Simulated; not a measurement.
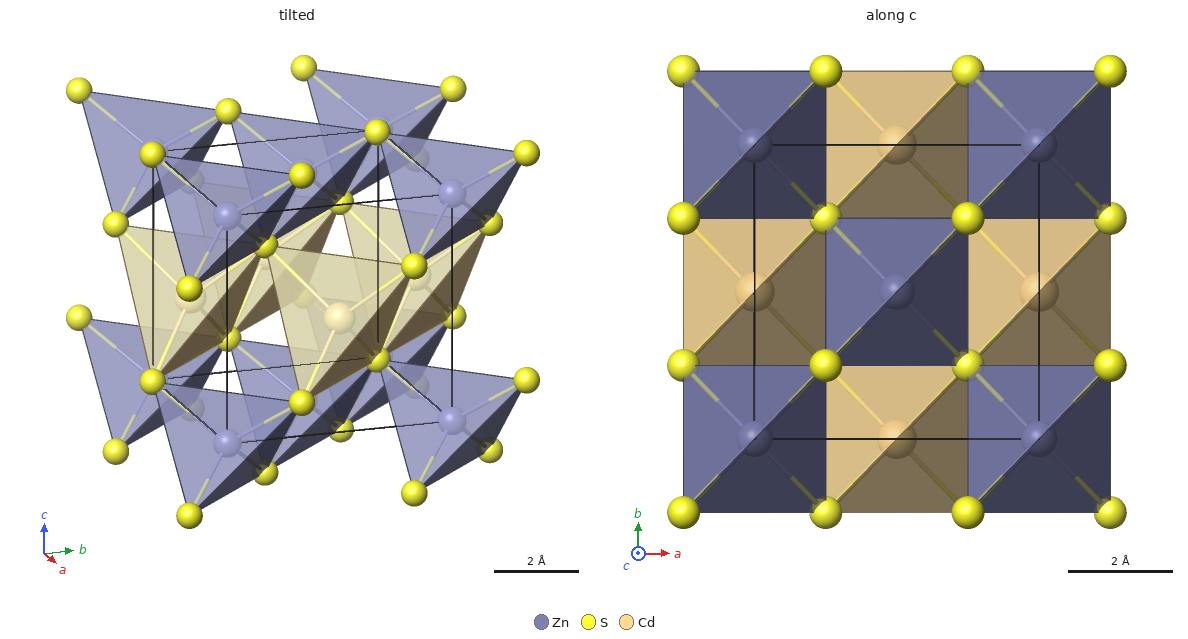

This polyhedral model is shown slightly off an axis and along the c axis. Atoms at the boundary of the conventional unit cell (the box) are drawn once for each face, edge or corner they touch. Some neighbours outside the box are added.

ZnCdS2, space group C222 (No. 21), a = 5.503 Å, b = 5.690 Å, c = 5.700 Å, α = 90.00°, β = 90.00°, γ = 90.00°. Provenance: a structure type filled with these elements by a generator (whether the compound takes this form wasn't checked). The cell was then strained or its atoms displaced on purpose. The program was used for an electronic-structure calculation on it.

This one geometry was computed with an electronic-structure code (DFT, plane waves, PAW) at three levels of theory: r2SCAN, PBE and HSE06. It was relaxed with r2SCAN and then strained.

Question: Which level gives the highest pressure at this volume, and what does that say about its equilibrium volume?

Answer: Highest: PBE (1.8 GPa), which points to the largest equilibrium volume. Lowest, with the smallest volume: r2SCAN (0.0 GPa). Levels within 0.5 GPa of each other can't be told apart.

Question: How does the band gap change with the level of theory?

Answer: PBE: a gap of 1.39 eV, direct; r2SCAN: a gap of 1.87 eV, direct; HSE06: a gap of 2.50 eV, direct.

Question: Collect the results in a table.

Answer:
| level | cutoff (eV) | k-mesh of the run's cell | gap (eV) | pressure (GPa) |
| --- | --- | --- | --- | --- |
| r2SCAN | 500 | 6×6×4 | 1.87 | 0.0 |
| PBE | 420 | 6×6×4 | 1.39 | 1.8 |
| HSE06 | 420 | 4×4×4 | 2.50 | 0.8 |

Gaps are taken on the k-mesh or band path of each run.

Wall-clock times with 4 atoms in the input: PBE single point, 3.1 s; r2SCAN single point, 7.1 s; HSE06 single point, 50 s. They ran on 4 threads of Arm Neoverse V1. Launch command: `dft run input.yaml --threads 4 --pin off --max-ram 3686MiB --backend cpu --events-out ev --progress --plain --runs-dir out`. This isn't a like-for-like benchmark. The hosts were shared, and the program was a development build.
